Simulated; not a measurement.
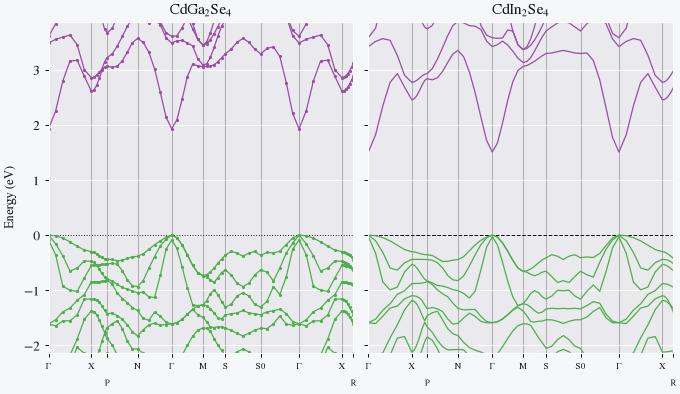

Band structures of two compounds with space group I-4 and 7 atoms in the cell that differ in one element, each in its own cell. Zero is the valence-band top, or the Fermi level for a metal. Computed with an electronic-structure code: DFT with r2SCAN, PAW plane waves, no spin polarisation.

What does putting In in place of Ga do to the gap?

Answer. Gaps along the path: CdGa$_{2}$Se$_{4}$ 1.93 eV (direct), at 26.0 Å³ per atom; CdIn$_{2}$Se$_{4}$ 1.50 eV (direct), at 29.5 Å³ per atom. Going from Ga to the heavier In narrows the gap by 0.42 eV.

CdGa$_{2}$Se$_{4}$ and CdIn$_{2}$Se$_{4}$: the structure was built from a prototype or by substitution, so it need not be a known phase. CdIn$_{2}$Se$_{4}$: the atoms aren't at rest in this cell (largest force 0.5 eV/Å), so the relaxed material can differ.

Timing: of two timed runs behind this (inputs of 7 atoms), the shorter needed 2.3 min of wall time and the longer 4.3 min, on one thread (processor not recorded). The program was a development build.
